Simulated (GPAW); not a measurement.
# Au (Pm-3m) in GPAW: convergence with density grid spacing (A)

Aim: find how far density grid spacing (A) must go before the results for Au settle, at PBE. This setting moves, with any that are tied to it; all else stays.

Everything below comes from runs of GPAW 26.7.0. Logs are shortened: lines on timing, memory, paths and dates and some standing lists are left out, and cuts for length are marked. The log counts tension as positive stress, the text compression.

**1. The crystal as given**

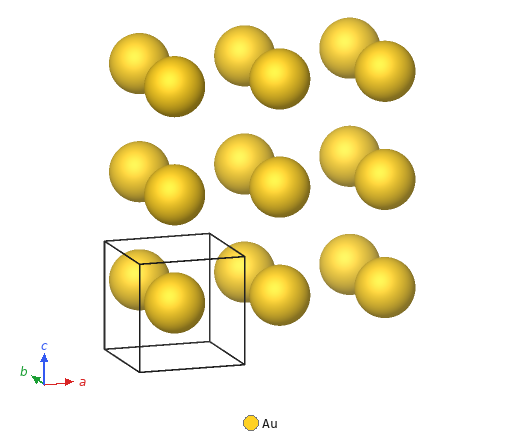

The structure, seen slightly off an axis (gold amber).

The cell was built by a generator and needn't be a form met in nature.

**2. With density grid spacing (A) 0.24**

Contents of run.py:

```python
from ase.dft.bandgap import bandgap
from ase.io import read, write
from ase.units import GPa
from gpaw import GPAW, PW

atoms = read('Au.xyz')

calc = GPAW(mode=PW(600),
            h=0.24,
            xc='PBE',
            kpts={'size': (10, 10, 10), 'gamma': True},
            occupations={'name': 'fermi-dirac', 'width': 0.05},
            nbands=14,
            convergence={'density': 1e-05, 'energy': 1e-05},
            maxiter=100,
            txt='gpaw.txt')
atoms.calc = calc
energy = atoms.get_potential_energy()
forces = atoms.get_forces()
stress = atoms.get_stress()
calc.write('gs.gpw')
write('result.traj', atoms)
print(f'Energy: {energy:.6f} eV')
print('Forces (eV/A):')
print(forces.round(4))
print('Stress (GPa):', (stress / GPa).round(3))
print('Fermi level:', round(calc.get_fermi_level(), 4), 'eV')
print(f'Gap: {bandgap(calc)[0]:.4f} eV, direct: {bandgap(calc, direct=True)[0]:.4f} eV')
```

Contents of Au.xyz:

```xyz
1
Lattice="2.7484100000 0.0000000000 0.0000000000 0.0000000000 2.7484100000 0.0000000000 0.0000000000 0.0000000000 2.7484100000" Properties=species:S:1:pos:R:3 pbc="T T T"
Au     1.3742050000      1.3742050000      1.3742050000
```

Potentials or basis: GPAW PAW data sets (gpaw-data 1.2.1), pw.

The run is started by

```sh
$ OMP_NUM_THREADS=1 python run.py
```

It took 4.9 s on 1 thread of Arm Neoverse V2, shared host; peak memory 0.13 GiB.

Results:

```
Free energy            : -2.9442 eV
Pressure               : 1.9 GPa
Band gap on the k mesh : none (metal or under the smearing width)
```

**3. With density grid spacing (A) 0.2**

Changes to run.py since step 2:

```diff
@@ -8,3 +8,3 @@
 calc = GPAW(mode=PW(600),
-            h=0.24,
+            h=0.2,
             xc='PBE',
```

Au.xyz is that of step 2.

Potentials or basis: GPAW PAW data sets (gpaw-data 1.2.1), pw.

The run is started by

```sh
$ OMP_NUM_THREADS=1 python run.py
```

Wall time 5.6 s (1 thread of Arm Neoverse V2, shared host); peak memory 0.13 GiB.

What came out:

```yaml
Free_energy: -2.9444 eV
Pressure: 1.9 GPa
Band_gap_on_the_k_mesh: none (metal or under the smearing width)
```

**4. With density grid spacing (A) 0.17**

Changes to run.py since step 3:

```diff
@@ -8,3 +8,3 @@
 calc = GPAW(mode=PW(600),
-            h=0.2,
+            h=0.17,
             xc='PBE',
```

Au.xyz is that of step 3.

The run is started by

```sh
$ OMP_NUM_THREADS=1 python run.py
```

Wall time 9.2 s (1 thread of Arm Neoverse V2, shared host); peak memory 0.14 GiB.

Results:

```
Free energy            : -2.9446 eV
Pressure               : 1.9 GPa
Band gap on the k mesh : none (metal or under the smearing width)
```

**5. With density grid spacing (A) 0.15**

Changes to run.py since step 4:

```diff
@@ -8,3 +8,3 @@
 calc = GPAW(mode=PW(600),
-            h=0.17,
+            h=0.15,
             xc='PBE',
```

Au.xyz is that of step 4.

The run is started by

```sh
$ OMP_NUM_THREADS=1 python run.py
```

Run time: 8 s. Hardware: 1 thread of Arm Neoverse V2, shared host; peak memory 0.14 GiB.

It converged, with:

| Quantity | Value |
| --- | --- |
| Free energy | -2.9447 eV |
| Pressure | 1.9 GPa |
| Band gap on the k mesh | none (metal or under the smearing width) |

**6. With density grid spacing (A) 0.13**

Changes to run.py since step 5:

```diff
@@ -8,3 +8,3 @@
 calc = GPAW(mode=PW(600),
-            h=0.15,
+            h=0.13,
             xc='PBE',
```

Au.xyz is that of step 5.

Potentials or basis: GPAW PAW data sets (gpaw-data 1.2.1), pw.

The run is started by

```sh
$ OMP_NUM_THREADS=1 python run.py
```

Wall time 15 s (1 thread of Arm Neoverse V2, shared host); peak memory 0.15 GiB.

The run converged. Its results:

```
Free energy            : -2.9447 eV
Pressure               : 1.9 GPa
Band gap on the k mesh : none (metal or under the smearing width)
```

**7. With density grid spacing (A) 0.11**

Changes to run.py since step 6:

```diff
@@ -8,3 +8,3 @@
 calc = GPAW(mode=PW(600),
-            h=0.13,
+            h=0.11,
             xc='PBE',
```

Au.xyz is that of step 6.

The run is started by

```sh
$ OMP_NUM_THREADS=1 python run.py
```

It took 14 s on 1 thread of Arm Neoverse V2, shared host; peak memory 0.15 GiB.

It converged, with:

| Property | Result |
| --- | --- |
| Free energy | -2.9447 eV |
| Pressure | 1.9 GPa |
| Band gap on the k mesh | none (metal or under the smearing width) |

**8. With density grid spacing (A) 0.09**

Changes to run.py since step 7:

```diff
@@ -8,3 +8,3 @@
 calc = GPAW(mode=PW(600),
-            h=0.11,
+            h=0.09,
             xc='PBE',
```

Au.xyz is that of step 7.

Potentials or basis: GPAW PAW data sets (gpaw-data 1.2.1), pw.

The run is started by

```sh
$ OMP_NUM_THREADS=1 python run.py
```

gpaw.txt:

```text
__  _  _
 | _ |_)|_||  |
 |__||  | ||/\| - 26.7.0

Input parameters:
  mode=PW(ecut=600.0),
  convergence={'density': 1e-05, 'energy': 1e-05},
  h=0.09,
  kpts=MonkhorstPack(size=(10, 10, 10), gamma=True),
  maxiter=100,
  nbands=14,
  occupations=Occupations(name='fermi-dirac', width=0.05),
  xc=XC(name='PBE')

Diagonalizing LCAO Hamiltonian
Converting LCAO to pw mode
   .------.
  /|      |
 * |  Au  |
 | .------.
 |/      /
 *------*

Atoms  # Å, Bohr magnetons
|   | symbol |        x |        y |        z |    initial magnetic moments |
|---|--------|----------|----------|----------|-----------------------------|
| 0 |     Au | 1.374205 | 1.374205 | 1.374205 | ( 0.0000,  0.0000,  0.0000) |

Unit cell  # Å
| periodic |        x |        y |        z |  lengths |    angles |
|----------|----------|----------|----------|----------|-----------|
|      yes | 2.748410 | 0.000000 | 0.000000 | 2.748410 | 90.000000 |
|      yes | 0.000000 | 2.748410 | 0.000000 | 2.748410 | 90.000000 |
|      yes | 0.000000 | 0.000000 | 2.748410 | 2.748410 | 90.000000 |

Number of symmetries: 48
Symmetry operations  # r_c * U_cc + t_c -> r_c
|    | kind |            matrix            |
|----|------|------------------------------|
|  0 |  E   |  1, 0, 0,  0, 1, 0,  0, 0, 1 |
|  1 |  σ   |  1, 0, 0,  0, 1, 0,  0, 0,-1 |
|  2 |  σ   |  1, 0, 0,  0, 0, 1,  0, 1, 0 |
|  3 |  C4  |  1, 0, 0,  0, 0, 1,  0,-1, 0 |
|  4 |  C4  |  1, 0, 0,  0, 0,-1,  0, 1, 0 |
|  5 |  σ   |  1, 0, 0,  0, 0,-1,  0,-1, 0 |
|  6 |  σ   |  1, 0, 0,  0,-1, 0,  0, 0, 1 |
|  7 |  C2  |  1, 0, 0,  0,-1, 0,  0, 0,-1 |
|  8 |  σ   |  0, 1, 0,  1, 0, 0,  0, 0, 1 |
|  9 |  C2  |  0, 1, 0,  1, 0, 0,  0, 0,-1 |
| 10 |  C3  |  0, 1, 0,  0, 0, 1,  1, 0, 0 |
| 11 |  S6  |  0, 1, 0,  0, 0, 1, -1, 0, 0 |
| 12 |  S6  |  0, 1, 0,  0, 0,-1,  1, 0, 0 |
| 13 |  C3  |  0, 1, 0,  0, 0,-1, -1, 0, 0 |
| 14 |  C4  |  0, 1, 0, -1, 0, 0,  0, 0, 1 |
| 15 |  S4  |  0, 1, 0, -1, 0, 0,  0, 0,-1 |
| 16 |  C3  |  0, 0, 1,  1, 0, 0,  0, 1, 0 |
| 17 |  S6  |  0, 0, 1,  1, 0, 0,  0,-1, 0 |
[... 109 lines left out ...]

density mixing:
  MSR1-Mixer
  Pratt-step length: 0.05
  Maximum mixing coefficient: 0.75
  Old densities: 10
  SVD Regularization: 0.005
  Good broyden scale: 1.0
  Trust region scale: 1.0
  Backstep threshold: 4.0
  History deletion threshold: 6.0
  Fourier metric: weight=20.0, sigma=0.015

occupation numbers:
  Fermi-Dirac:
    width: 0.0500  # eV

poisson solver:
  ecut: 4800.0  # eV

xc functional:
  name: PBE with 2 nearest neighbor stencil

convergence criteria:
- Maximum integral of absolute [dens]ity change: 1e-05 electrons / valence electron
- Maximum [total energy] change in last 3 cyles: 1e-05 eV / valence electron
- Maximum integral of absolute [eigenst]ate change: 4e-08 eV^2 / valence electron
maximum number of iterations: 100

SCF iterations
|iter     | |      energy | eigst |  dens |
|---------|-|-------------|-------|-------|
|iter:   1| |   -3.243811 | -0.49 |       |
|iter:   2| |   -3.173451 | -2.67 | -1.08 |
|iter:   3| |   -2.946078 | -2.08 | -1.13 |
|iter:   4| |   -2.943700 | -4.15 | -2.22 |
|iter:   5| |   -2.943008 | -4.08 | -2.43 |
|iter:   6| |   -2.943002 | -6.68 | -3.63 |
|iter:   7| |   -2.943000c| -7.66c| -4.00 |
|iter:   8| |   -2.943000c| -7.58c| -4.69 |
|iter:   9| |   -2.943000c| -8.72c| -5.54c|

Converged in 9 steps
Energy contributions relative to reference atoms: (reference = -516598.271109)

Energy contributions:
  Kinetic:          -9.162546
  Coulomb:           7.138989
  Zero:              0.148440
  External:          0.000000
  Xc:               -1.066150
  Entropy:          -0.003466
  Spinorbit:         0.000000
  ----------------------------
  Free energy:      -2.944733
  Extrapolated:     -2.943000

dipole moment: (-0.000008, -0.000008, -0.000008)  # |e|*Ang

Fermi level: 6.693
Eigenvalues  # (at kpt = [0.000, 0.000, 0.000])
| band index |      eig [eV] | occ [0-2] |
|------------|---------------|-----------|
|          0 |        -1.052 |     2.000 |
|          1 |         1.088 |     2.000 |
|          2 |         1.088 |     2.000 |
|          3 |         5.224 |     2.000 |
|          4 |         5.224 |     2.000 |
|          5 |         5.224 |     2.000 |
|          6 |        20.836 |     0.000 |
|          7 |        20.836 |     0.000 |
|          8 |        20.836 |     0.000 |
|          9 |        25.392 |     0.000 |
|         10 |        27.694 |     0.000 |
|         11 |        27.694 |     0.000 |
|         12 |        35.558 |     0.000 |
|         13 |        35.558 |     0.000 |

No gap
No difference between direct/indirect transitions

Forces  # eV/Ang
|       x |       y |       z |
|---------|---------|---------|
| 0.00000 | 0.00000 | 0.00000 |  # Au   0

Stress tensor  # eV/Ang^3
|         x |         y |         z |
|-----------|-----------|-----------|
| -0.011679 |  0.000000 |  0.000000 |
|  0.000000 | -0.011679 |  0.000000 |
|  0.000000 |  0.000000 | -0.011679 |

# Writing to gs.gpw (mode='')
```

It took 23 s on 1 thread of Arm Neoverse V2, shared host; peak memory 0.19 GiB.

What came out:

- Free energy: -2.9447 eV
- Pressure: 1.9 GPa
- Band gap on the k mesh: none (metal or under the smearing width)

**9. The series at a glance**

```tsv
density grid spacing (A)	energy less the tightest run, at zero smearing (meV/atom)	SCF cycles	CPU time (s)	peak memory (GiB)
0.24	0.53	9	4.9	0.13
0.2	0.30	9	5.6	0.13
0.17	0.09	9	9.2	0.14
0.15	0.06	9	8	0.14
0.13	0.02	9	15	0.15
0.11	0.02	9	14	0.15
0.09	0.00	9	23	0.19
```

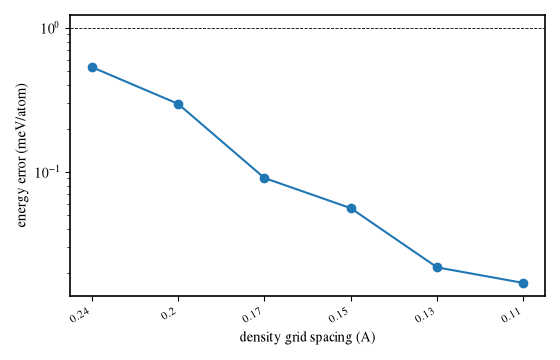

Size of the energy error against the tightest run, which is left out; errors under 0.01 meV/atom are drawn at 0.01, and the dashed line marks 1 meV/atom.

Against the tightest run, the energy stays within 1 meV/atom from 0.24 on. The tightest run that finished is the yardstick and may itself not be fully converged.

Caveats: with these Cu and Au data sets, volumes or pressures lay over 1.5 % or 2 GPa off other programs in two to four cells of ten.
